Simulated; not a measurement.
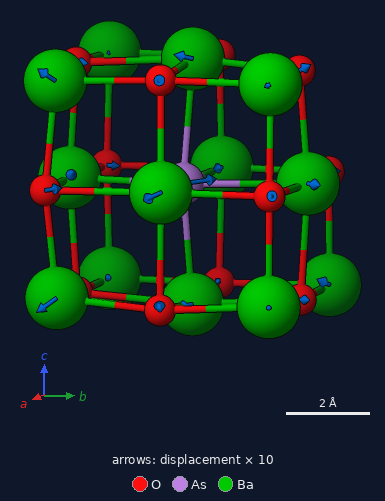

A relaxation of a defect cell of composition O31AsBa32. The starting structure is drawn; blue arrows show the displacements, 10 times their true length.

A ball-and-stick model of the atoms within 5.0 Å of the atom that moves most (axes of the cell of the calculation), seen slightly off an axis.

The atoms of the start lie slightly off their symmetric places, so part of the fall in energy undoes that.

The calculation used DFT, HSE06, PAW, plane waves. (plane-wave cutoff 420 eV; k-point mesh 1 × 1 × 1; mesh shifted by (0.25, 0.25, 0.25); collinear spin; atoms relaxed in a fixed cell; force threshold 0.03 eV/Å; at most 80 steps)

**Describe the change and its energy.**

After 6 accepted moves (7 points after the start) the energy has fallen by 28.4 meV per cell of the calculation. The largest force component goes from 0.13 to 0.014 eV/Å. The line search rejected the trial step at point 1 of the run, counted from 0. The As atom moves most: 0.098 Å along [−1 1 0]. By element the largest moves are As 0.098 Å, Ba 0.080 Å, O 0.069 Å. The cell doesn't change. Near-neighbour distances that change, for instance: Ba–O 2.955 → 2.860 Å, Ba–O 3.031 → 2.953 Å, Ba–O 2.921 → 2.845 Å, Ba–O 2.696 → 2.770 Å. Among the angles between lasting bonds that change: Ba–As–Ba 166.6° → 171.8°, Ba–As–Ba 100.7° → 95.9°, Ba–As–Ba 172.4° → 176.5°. The run took 2.4 min on 1 × NVIDIA GB200 with 8 threads of Arm Neoverse-V2, peak memory 4.5 GiB.
